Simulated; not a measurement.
Geometry relaxation, with input and output: KBr (part 2 of 3)

KBr (P1, 8 atoms in the cell); DFT, PBEsol, plane waves, PAW, no spin polarisation; cutoff 420 eV, 6×6×2 k-mesh, Fermi–Dirac smearing of 0.05 eV. The structure was built on a prototype by a generator.

Geometry of the input (Å; fractional positions):
```
5.5089  -0.0488  0.0207
-2.7967  4.7185  0.0599
0.0487  0.1908  13.0320
K  0.0195  0.0417  -0.0443
K  0.3142  0.6593  0.2245
K  -0.0696  -0.0372  0.4654
K  0.6406  0.3285  0.7161
Br -0.0030  -0.0029  0.2322
Br 0.3170  0.6158  0.4596
Br -0.0007  -0.0584  0.7050
Br 0.7338  0.3643  0.9768
```

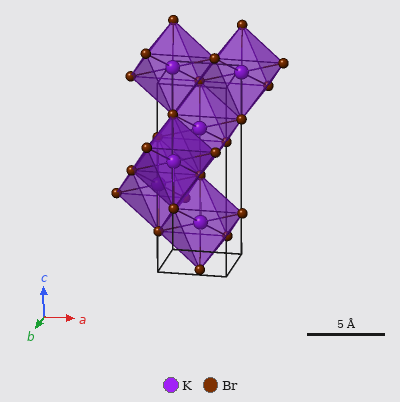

*The geometry at step 15 of the log (polyhedral view of the reduced cell, seen at an oblique angle; polyhedra are completed across the faces of the cell).*

What the program printed, continued
```
relax step   6: F+E_penalty+E_count = -17023.34147863 eV  Δ(F+E_penalty+E_count) = -4.072e-2 eV  max|allowed force component| = 1.295e-1 eV/Å  Δτ_max = 0.1283 Å  P = -0.072 GPa  Ω = 334.322 Å³  energy of the carried Pulay correction = +1.009e-4 eV  (5 SCF iters, dr2 threshold 8.00e-7 eV, accepted)
SCF 7 converged in 6 iterations: F = -17023.380805 eV  dr2 = 6.98e-8
relax step   7: F+E_penalty+E_count = -17023.38080497 eV  Δ(F+E_penalty+E_count) = -3.933e-2 eV  max|allowed force component| = 1.268e-1 eV/Å  Δτ_max = 0.1246 Å  P = -0.087 GPa  Ω = 332.729 Å³  energy of the carried Pulay correction = +1.637e-4 eV  (6 SCF iters, dr2 threshold 8.00e-7 eV, accepted)
SCF 8 converged in 6 iterations: F = -17023.444102 eV  dr2 = 1.64e-7
relax step   8: F+E_penalty+E_count = -17023.44410250 eV  Δ(F+E_penalty+E_count) = -6.330e-2 eV  max|allowed force component| = 5.172e-2 eV/Å  Δτ_max = 0.1964 Å  P = -0.101 GPa  Ω = 329.184 Å³  energy of the carried Pulay correction = +3.046e-4 eV  (6 SCF iters, dr2 threshold 8.00e-7 eV, accepted)
SCF 9 converged in 6 iterations: F = -17023.477405 eV  dr2 = 1.39e-7
relax step   9: F+E_penalty+E_count = -17023.47740536 eV  Δ(F+E_penalty+E_count) = -3.330e-2 eV  max|allowed force component| = 1.038e-1 eV/Å  Δτ_max = 0.1928 Å  P = -0.072 GPa  Ω = 323.619 Å³  energy of the carried Pulay correction = +5.288e-4 eV  (6 SCF iters, dr2 threshold 3.51e-7 eV, accepted)
SCF 10 converged in 6 iterations: F = -17023.525651 eV  dr2 = 5.82e-8
relax step  10: F+E_penalty+E_count = -17023.52565075 eV  Δ(F+E_penalty+E_count) = -4.825e-2 eV  max|allowed force component| = 1.017e-1 eV/Å  Δτ_max = 0.1939 Å  P = -0.125 GPa  Ω = 316.101 Å³  energy of the carried Pulay correction = +8.379e-4 eV  (6 SCF iters, dr2 threshold 6.74e-7 eV, accepted)
SCF 11 converged in 6 iterations: F = -17023.602350 eV  dr2 = 1.20e-7
relax step  11: F+E_penalty+E_count = -17023.60234954 eV  Δ(F+E_penalty+E_count) = -7.670e-2 eV  max|allowed force component| = 1.039e-1 eV/Å  Δτ_max = 0.1952 Å  P = -0.242 GPa  Ω = 306.050 Å³  energy of the carried Pulay correction = +1.262e-3 eV  (6 SCF iters, dr2 threshold 6.46e-7 eV, accepted)
SCF 12 converged in 6 iterations: F = -17023.731342 eV  dr2 = 1.01e-7
relax step  12: F+E_penalty+E_count = -17023.73134191 eV  Δ(F+E_penalty+E_count) = -1.290e-1 eV  max|allowed force component| = 1.565e-1 eV/Å  Δτ_max = 0.1947 Å  P = -0.334 GPa  Ω = 294.053 Å³  energy of the carried Pulay correction = +1.787e-3 eV  (6 SCF iters, dr2 threshold 8.00e-7 eV, accepted)
SCF 13 converged in 6 iterations: F = -17023.892429 eV  dr2 = 1.04e-7
relax step  13: F+E_penalty+E_count = -17023.89242917 eV  Δ(F+E_penalty+E_count) = -1.611e-1 eV  max|allowed force component| = 8.507e-2 eV/Å  Δτ_max = 0.2000 Å  P = -0.119 GPa  Ω = 282.124 Å³  energy of the carried Pulay correction = +2.328e-3 eV  (6 SCF iters, dr2 threshold 8.00e-7 eV, accepted)
SCF 14 converged in 5 iterations: F = -17023.921993 eV  dr2 = 2.26e-7
relax step  14: F+E_penalty+E_count = -17023.92199320 eV  Δ(F+E_penalty+E_count) = -2.956e-2 eV  max|allowed force component| = 1.783e-2 eV/Å  Δτ_max = 0.1474 Å  P = +0.010 GPa  Ω = 279.547 Å³  energy of the carried Pulay correction = +2.448e-3 eV  (5 SCF iters, dr2 threshold 4.52e-7 eV, accepted)
SCF 15 converged in 6 iterations: F = -17023.924354 eV  dr2 = 3.59e-9
relax step  15: F+E_penalty+E_count = -17023.92435357 eV  Δ(F+E_penalty+E_count) = -2.360e-3 eV  max|allowed force component| = 6.094e-3 eV/Å  Δτ_max = 0.0502 Å  P = +0.003 GPa  Ω = 279.700 Å³  energy of the carried Pulay correction = +2.441e-3 eV  (6 SCF iters, dr2 threshold 1.99e-8 eV, accepted)
SCF 16 converged in 8 iterations: F = -17023.921145 eV  dr2 = 3.30e-11
relax step  16: F+E_penalty+E_count = -17023.92114549 eV  Δ(F+E_penalty+E_count) = +3.208e-3 eV  max|allowed force component| = 3.351e-2 eV/Å  Δτ_max = 0.0737 Å  P = -0.033 GPa  Ω = 280.808 Å³  energy of the carried Pulay correction = +2.389e-3 eV  (8 SCF iters, rejected (line search))
SCF 17 converged in 8 iterations: F = -17023.924703 eV  dr2 = 8.99e-12
relax step  17: F+E_penalty+E_count = -17023.92470258 eV  Δ(F+E_penalty+E_count) = -3.490e-4 eV  max|allowed force component| = 1.273e-2 eV/Å  Δτ_max = 0.0359 Å  P = +0.022 GPa  Ω = 279.362 Å³  energy of the carried Pulay correction = +2.457e-3 eV  (8 SCF iters, accepted)
SCF 18 converged in 6 iterations: F = -17023.924390 eV  dr2 = 2.35e-9
relax step  18: F+E_penalty+E_count = -17023.92439002 eV  Δ(F+E_penalty+E_count) = +3.126e-4 eV  max|allowed force component| = 3.269e-2 eV/Å  Δτ_max = 0.0266 Å  P = -0.005 GPa  Ω = 279.862 Å³  energy of the carried Pulay correction = +2.433e-3 eV  (6 SCF iters, dr2 threshold 1.79e-8 eV, rejected (line search))
SCF 19 converged in 7 iterations: F = -17023.925025 eV  dr2 = 7.33e-11
relax step  19: F+E_penalty+E_count = -17023.92502511 eV  Δ(F+E_penalty+E_count) = -3.225e-4 eV  max|allowed force component| = 8.798e-4 eV/Å  Δτ_max = 0.0091 Å  P = -0.000 GPa  Ω = 279.780 Å³  energy of the carried Pulay correction = +2.437e-3 eV  (7 SCF iters, accepted)
SCF 20 converged in 5 iterations: F = -17023.935854 eV  dr2 = 4.09e-11
relax step  20: F+E_penalty+E_count = -17023.93585430 eV  Δ(F+E_penalty+E_count) = -1.083e-2 eV  max|allowed force component| = 8.796e-4 eV/Å  Δτ_max = 0.0000 Å  P = +0.073 GPa  Ω = 279.780 Å³  stress off target by 2.02e-1 GPa  SCF on the basis re-selected at this cell (its energy is not comparable with the rows above)  (5 SCF iters)
SCF 21 converged in 4 iterations: F = -17023.936571 eV  dr2 = 4.40e-8
relax step  21: F+E_penalty+E_count = -17023.93657075 eV  Δ(F+E_penalty+E_count) = -7.165e-4 eV  max|allowed force component| = 3.269e-3 eV/Å  Δτ_max = 0.0047 Å  P = +0.033 GPa  Ω = 280.467 Å³  energy of the carried Pulay correction = -3.502e-5 eV  (4 SCF iters, dr2 threshold 1.02e-7 eV, accepted)
SCF 22 converged in 5 iterations: F = -17023.936761 eV  dr2 = 2.57e-9
relax step  22: F+E_penalty+E_count = -17023.93676109 eV  Δ(F+E_penalty+E_count) = -1.903e-4 eV  max|allowed force component| = 1.740e-4 eV/Å  Δτ_max = 0.0018 Å  P = +0.002 GPa  Ω = 281.033 Å³  energy of the carried Pulay correction = -6.383e-5 eV  (5 SCF iters, dr2 threshold 2.13e-8 eV, accepted)
iter 1 solved again at ethr=6.57e-8 eV; its pass at ethr=3.10e-3 eV (dr2=4.20e-5 eV) is discarded
SCF iter   1: F=—  HF=-17023.936688 eV  |F-HF|=—  |Δ(HF+E_count)|=         —  Δρ=4.04e-6  dr2=1.18e-8  ethr=6.57e-8  ⟨swp⟩=4.3  Hψ=13814  notcnv=0
preconditioner: auto → Resta (q_TF=auto, 2.132 Å⁻¹)  ε∞=2.5  [insulator: Δε(μ)=4.337 eV  Ē_g=13.648 eV  σ=0.050 eV  W_gap=1.00  n_scr=48 (ndim 8)  ℏωp=16.6 eV  f_vac=0.051  D(μ)=0.00/eV (n_scr^D=0)  ε∞_Penn≈2.5]
SCF iter   2: F=—  HF=-17023.936825 eV  |F-HF|=—  |Δ(HF+E_count)|=   1.37e-4  Δρ=2.13e-6  dr2=2.74e-9  ethr=1.85e-11  ⟨swp⟩=3.1  Hψ=3596  notcnv=0
SCF iter   3: F=—  HF=-17023.936825 eV  |F-HF|=—  |Δ(HF+E_count)|=   2.74e-8  Δρ=1.03e-6  dr2=6.44e-10  ethr=4.28e-12  ⟨swp⟩=2.0  Hψ=2078  notcnv=0
SCF iter   4: F=-17023.936825 eV  HF=-17023.936825 eV  |F-HF|=4.00e-11  |Δ(HF+E_count)|=   8.35e-9  Δρ=7.28e-8  dr2=2.40e-11  ethr=1.00e-12  ⟨swp⟩=7.7  Hψ=9661  notcnv=0
SCF 23 converged in 4 iterations: F = -17023.936825 eV  dr2 = 2.40e-11
relax step  23: F+E_penalty+E_count = -17023.93682460 eV  Δ(F+E_penalty+E_count) = -6.351e-5 eV  max|allowed force component| = 1.756e-4 eV/Å  Δτ_max = 0.0000 Å  P = +0.002 GPa  Ω = 281.033 Å³  stress off target by 8.91e-3 GPa  SCF on the basis re-selected at this cell (its energy is not comparable with the rows above)  (4 SCF iters)
basis re-selected at this cell: Δ(F+E_penalty+E_count) = -6.351e-5 eV, ΔP = -0.000 GPa vs the last step (what re-selecting the basis moved, of the pressure what is left beyond the Pulay correction that the steps carried, after the strain that the cell walked since its last selection, with what the two solves' SCF thresholds leave and, on support functions, any second-order correction that the steps lacked; it is no measure of the basis error at this ecutwfc). This SCF's stress stands 8.91e-3 GPa from its target on what of the cell is left free (relax.cell.stress_tol is 5.00e-2 GPa) and its largest allowed force component is 1.76e-4 eV/Å (relax.f_tol is 1.00e-2 eV/Å): within both
SCF converged after 4 iterations
Free energy (F): -17023.936825 eV
Harris-Foulkes:  -17023.936825 eV  (|F-HF|=4.00e-11)
Internal energy: -17023.936825 eV  (E = F + TS)
E sigma→0 (E₀):  -17023.936825 eV
Fermi energy:    3.363225 eV
--- Per-component energies (eV) ---
  E_band       = -525.828409
  E_kinetic    = 1552.311814
  E_local      = -3318.572978  (includes V_loc(G=0)·N_el)
  E_nonlocal   = 336.209018
  E_hartree    = 1070.971597
  E_xc         = -1583.193364
  E_vxc        = -1073.994061  (∫ρ·V_xc dr)
  E_paw        = -11858.174421  (= ΣΔE_a)
  E_vpaw       = -163.725446  (= ΣTr[D̂ρ^β])
  E_aug_tail   = -0.000016  (compensation charges beyond the density's cutoff)
  E_ewald      = -3224.289096
  E_core_change = 0.800622  (= ΣΔE_core)
  E_smearing   = -0.000000  (= −TS)
  E_closure    = -0.000000  (closes the sum)
  Σ components = -17023.936825   (vs F -17023.936825, Δ=0.00e0)
--- Forces (eV/Å), atoms counted from 1 ---
  atom   1  K     -0.00007241    -0.00003227     0.00006487
  atom   2  K      0.00017271     0.00008874     0.00002809
  atom   3  K      0.00002643     0.00003877    -0.00013158
  atom   4  K     -0.00011829    -0.00008979     0.00000220
  atom   5  Br     0.00007239     0.00002872    -0.00001957
  atom   6  Br     0.00014763     0.00010584     0.00012711
  atom   7  Br    -0.00005275    -0.00005178     0.00004171
  atom   8  Br    -0.00017564    -0.00008824    -0.00011273
  max |Σ_I F_I| component: 1.03e-7 eV/Å
--- Stress (GPa, compression-positive) ---
        0.000826      -0.002931       0.001930
       -0.002931       0.006463      -0.003077
        0.001930      -0.003077      -0.001825
  P = ⅓ Tr σ = 0.0018 GPa (0.018 kbar)
--- Band table (eV; the first three rows and the last of 40) ---
  k-point 0: bands = ["-26.4268", "-26.4225", "-26.4225", "-26.4182", "-11.2427", "-11.2427", "-11.2026", "-11.0977", "-10.0781", "-10.0153", "-10.0152", "-9.9945", "-9.9945", "-9.9945", "-9.9945", "-9.9742", "-9.9741", "-9.9741", "-9.8922", "-9.8922", "0.2794", "0.3792", "0.3792", "0.8361", "0.8367", "0.9639", "0.9639", "0.9644", "0.9644", "1.1341", "1.1349", "1.1358", "5.4725", "6.8550", "6.9786", "6.9786", "7.5422", "7.5422", "8.3100", "8.6649"]
  k-point 1: bands = ["-26.4256", "-26.4254", "-26.4195", "-26.4194", "-11.2325", "-11.2324", "-11.1656", "-11.1654", "-10.0092", "-10.0091", "-10.0091", "-10.0090", "-9.9898", "-9.9897", "-9.9802", "-9.9801", "-9.9800", "-9.9800", "-9.9237", "-9.9236", "0.2553", "0.2554", "0.8141", "0.8142", "0.8697", "0.8698", "0.8703", "0.8704", "1.0793", "1.0794", "1.0798", "1.0799", "5.9820", "5.9821", "7.0335", "7.0336", "7.9274", "7.9275", "8.2472", "8.2473"]
  k-point 2: bands = ["-26.4257", "-26.4219", "-26.4219", "-26.4182", "-11.2770", "-11.2768", "-11.2341", "-11.1476", "-10.0697", "-10.0089", "-9.9910", "-9.9909", "-9.9891", "-9.9890", "-9.9796", "-9.9733", "-9.9593", "-9.9279", "-9.8516", "-9.8513", "0.2854", "0.2855", "0.3348", "0.6360", "0.8080", "0.8553", "0.8614", "0.8619", "0.9150", "0.9153", "1.0607", "1.0810", "5.9455", "7.2263", "7.2448", "7.2451", "7.9196", "7.9200", "8.4780", "8.7800"]
  k-point 39: bands = ["-26.4203", "-26.4202", "-26.4202", "-26.4201", "-11.3352", "-11.3351", "-11.3350", "-11.3348", "-9.9967", "-9.9967", "-9.9966", "-9.9965", "-9.9805", "-9.9804", "-9.9803", "-9.9802", "-9.7701", "-9.7699", "-9.7698", "-9.7696", "0.0109", "0.0110", "0.0112", "0.0113", "0.7488", "0.7492", "0.7501", "0.7507", "0.7814", "0.7816", "0.7819", "0.7822", "7.7250", "7.7251", "7.7257", "7.7258", "9.0077", "9.0083", "9.0101", "9.0109"]
--- Relaxed structure (21 steps of the walk, 19 accepted, 2 SCFs on fresh bases) ---
  F+E_penalty+E_count = -17023.93682460 eV   max|allowed force component| = 1.756e-4 eV/Å   (the final SCF, on the basis selected at the relaxed cell)
  cell:  # Å, volume = 281.0326 Å³
    - [4.470387997309188, -1.2121955743185973, 0.00846121882707025]
    - [-3.2573167935496015, 5.68144942470189, -0.003589563394448804]
    - [-0.03172042446691836, 0.0009887573089755464, 13.101826493752878]
  atoms:
    - { symbol: K, position: [-0.005838856342707396, -0.011021752836631395, -0.03311521433816258] }
    - { symbol: K, position: [-0.0062541550161365755, 0.4887750340676049, 0.2168846929314477] }
    - { symbol: K, position: [-0.006219309677719512, -0.011220260696044131, 0.4668892412104777] }
    - { symbol: K, position: [0.9941477920091567, 0.48898329716676847, 0.716884807322655] }
    - { symbol: Br, position: [-0.00623916148547063, -0.011217353525652401, 0.21688667768319708] }
    - { symbol: Br, position: [-0.006235999902277651, 0.48877157873120003, 0.4668816873881269] }
    - { symbol: Br, position: [-0.005862068512689062, -0.0110216899022488, 0.7168846524997841] }
    - { symbol: Br, position: [0.9941752393278445, 0.4889851267950033, 0.9668881917024754] }
```

File rho_z.tsv
```
# z_ang	rho[e/angstrom^3]
# format = dft-planar-average/11
# lattice	4.470387997	-1.212195574	0.008461219
# lattice	-3.257316794	5.681449425	-0.003589563
# lattice	-0.031720424	0.000988757	13.101826494
# sites	8
# site	19	0.010849816	-0.055574438	-0.433879633
# site	19	-1.626933301	2.784746341	2.839778209
# site	19	-0.006064709	-0.055746684	6.117089483
# site	19	2.828712961	1.573741144	9.399156827
# site	35	0.001767264	-0.055953295	2.841599094
# site	35	-1.634770896	2.784951889	6.115195621
# site	35	-0.013044471	-0.054804375	9.392488296
# site	35	2.820899488	1.573965460	12.674658018
0.000000	3.985648e-1
0.145576	3.082275e-1
0.291153	2.184515e-1
0.436729	1.455616e-1
0.582305	9.482935e-2
0.727881	6.279698e-2
0.873458	4.373734e-2
1.019034	3.336638e-2
1.164610	2.925933e-2
1.310186	3.046315e-2
1.455763	3.725491e-2
1.601339	5.122219e-2
1.746915	7.560148e-2
1.892492	1.155345e-1
2.038068	1.764238e-1
2.183644	2.584705e-1
2.329220	3.510281e-1
2.474797	4.347574e-1
2.620373	4.930712e-1
2.765949	5.211486e-1
2.911526	5.216696e-1
3.057102	4.947361e-1
3.202678	4.376016e-1
3.348254	3.546236e-1
3.493831	2.620250e-1
3.639407	1.792868e-1
3.784983	1.175113e-1
3.930559	7.684327e-2
4.076136	5.195975e-2
4.221712	3.765541e-2
4.367288	3.062016e-2
4.512865	2.920905e-2
4.658441	3.309715e-2
4.804017	4.318597e-2
4.949593	6.183492e-2
5.095170	9.324975e-2
5.240746	1.431420e-1
5.386322	2.151780e-1
5.531899	3.045317e-1
5.677475	3.952358e-1
5.823051	4.676682e-1
5.968627	5.107534e-1
6.114204	5.247095e-1
6.259780	5.118472e-1
6.405356	4.699796e-1
6.550932	3.985824e-1
6.696509	3.082372e-1
6.842085	2.184517e-1
6.987661	1.455562e-1
7.133238	9.482248e-2
7.278814	6.279098e-2
7.424390	4.373287e-2
7.569966	3.336341e-2
7.715543	2.925768e-2
7.861119	3.046265e-2
8.006695	3.725552e-2
8.152272	5.122399e-2
8.297848	7.560465e-2
8.443424	1.155392e-1
8.589000	1.764294e-1
8.734577	2.584759e-1
8.880153	3.510317e-1
9.025729	4.347587e-1
9.171305	4.930712e-1
9.316882	5.211484e-1
9.462458	5.216696e-1
9.608034	4.947360e-1
9.753611	4.376004e-1
9.899187	3.546202e-1
10.044763	2.620199e-1
10.190339	1.792812e-1
10.335916	1.175064e-1
10.481492	7.683937e-2
10.627068	5.195662e-2
10.772644	3.765267e-2
10.918221	3.061744e-2
11.063797	2.920592e-2
11.209373	3.309321e-2
11.354950	4.318087e-2
11.500526	6.182853e-2
11.646102	9.324261e-2
11.791678	1.431362e-1
11.937255	2.151778e-1
12.082831	3.045410e-1
12.228407	3.952532e-1
12.373984	4.676858e-1
12.519560	5.107637e-1
12.665136	5.247097e-1
12.810712	5.118373e-1
12.956289	4.699621e-1
```

File v_z.tsv
```
# z_ang	v_es[eV]	v_tot[eV]
# format = dft-planar-average/11
# xc	pbesol
# density_cutoff_ev	1680
# datasets	K=:simpson_from_first_knot:soft:shift=-322793	Br=:simpson_from_first_knot:soft:shift=-391250
# lattice	4.470387997	-1.212195574	0.008461219
# lattice	-3.257316794	5.681449425	-0.003589563
# lattice	-0.031720424	0.000988757	13.101826494
# sites	8
# site	19	0.010849816	-0.055574438	-0.433879633
# site	19	-1.626933301	2.784746341	2.839778209
# site	19	-0.006064709	-0.055746684	6.117089483
# site	19	2.828712961	1.573741144	9.399156827
# site	35	0.001767264	-0.055953295	2.841599094
# site	35	-1.634770896	2.784951889	6.115195621
# site	35	-0.013044471	-0.054804375	9.392488296
# site	35	2.820899488	1.573965460	12.674658018
0.000000	-2.433806e0	-1.236771e1
0.145576	6.945513e-2	-8.968277e0
0.291153	2.538368e0	-5.610284e0
0.436729	4.381582e0	-2.859835e0
0.582305	5.434650e0	-9.625693e-1
0.727881	6.042062e0	3.840573e-1
0.873458	6.430517e0	1.217164e0
1.019034	6.647745e0	1.609271e0
1.164610	6.736079e0	1.989430e0
1.310186	6.710053e0	1.839893e0
1.455763	6.565639e0	1.437519e0
```

The PBEsol relaxation behind this (8 atoms in its input) took 4.1 min (wall time) on 4 threads of Intel Xeon Platinum 8259CL (Skylake/Cascade Lake), with a peak memory of 0.99 GiB. The command was `dft run input.yaml --threads 4 --pin off --max-ram 4608MiB --backend cpu --events-out ev --progress --plain --runs-dir out`. The host was shared, and the program was a development build.
